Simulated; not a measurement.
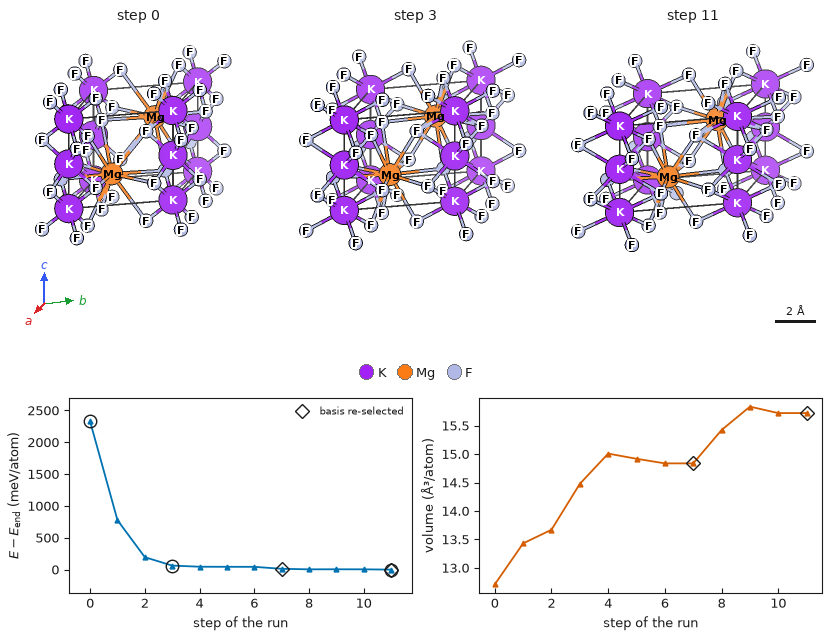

Frames of a relaxation of a crystal of KMgF3 (built on the hexagonal perovskite (2H) type) (coarse preliminary run), marked on the history of the run. A ball-and-stick model of the cell of the calculation, seen slightly off an axis.

Case: hexagonal perovskite (2H) type (P6_3/mmc, No. 194).

The calculation used DFT PBE, scalar-relativistic, plane waves, PAW.

Input file:
```yaml
crystal:
  lattice:
    - [5.55884571, 0.0, 0.0]
    - [-2.779422855, 4.8141016005, 0.0]
    - [0.0, 0.0, 4.7492092122]
  atoms:
    - { symbol: K, position: [0.0, 0.0, 0.5] }
    - { symbol: K, position: [0.0, 0.0, 0.0] }
    - { symbol: Mg, position: [0.3333333333, 0.6666666667, 0.75] }
    - { symbol: Mg, position: [0.6666666667, 0.3333333333, 0.25] }
    - { symbol: F, position: [0.146, 0.2919999999, 0.25] }
    - { symbol: F, position: [0.854, 0.146, 0.75] }
    - { symbol: F, position: [0.854, 0.7080000001, 0.75] }
    - { symbol: F, position: [0.146, 0.854, 0.25] }
    - { symbol: F, position: [0.7080000001, 0.854, 0.25] }
    - { symbol: F, position: [0.2919999999, 0.146, 0.75] }
basis:
  ecutwfc: 420
kpoints:
  mp_grid: { grid: [6, 6, 4] }
hamiltonian:
  xc: pbe
scf:
  occupations: { method: gaussian, width: 0.1 }
  lower_state_search: "off"
output:
  forces: true
  stress: true
  eigenvalues: true
relax:
  adjacent_minimum: "off"
  f_tol: 0.04
  max_steps: 70
  cell: { stress_tol: 0.4 }
```

Run as
```bash
dft run input.yaml --threads 1 --pin off --max-ram 2560MiB --backend cpu --events-out ev --progress --plain --runs-dir out
```

Question: Describe the path.

Answer: After 9 accepted moves (11 points after the start) the energy has fallen by 2328 meV per atom. Largest force component: 15 eV/Å at the start, 0.0021 eV/Å at the end. The pressure goes from 80.56 to 0.20 GPa. The SCF was repeated twice at an unchanged geometry on a basis and grid sized afresh for the cell, which shifted the energy by 30.8 meV per atom at most. The largest moves relative to the cell, 0.58 Å, are those of F5, F6, F7, F8, F9 and F10. F10 goes along [2 1 0]. Mg and K stay in place. The drawn cell changes as follows: a = b 5.559 → 6.295 Å (+13.2 %), c 4.749 → 4.581 Å (−3.5 %); the volume changes by +23.7 %. Among the contacts that change: K1–F10 1.840 → 2.454 Å, K1–Mg3 3.422 → 3.811 Å, Mg3–F10 2.787 → 3.167 Å, Mg3–F5 2.982 → 2.718 Å. Among the angles between lasting bonds that change: K1–F9–K2 80.4° → 55.6°, F5–K2–F8 82.8° → 100.0°, F5–K2–F6 97.2° → 80.0°. The space group stays P6_3/mmc (No. 194). The run took 2.2 min on 1 thread of Arm Neoverse V1 (shared host), peak memory 0.45 GiB. From step 0 to 3: F atoms move most (0.51 Å), volume +13.9 %, energy −2264 meV per atom. From step 3 to 11: F atoms move most (0.04 Å), volume +8.6 %, energy −63.4 meV per atom.
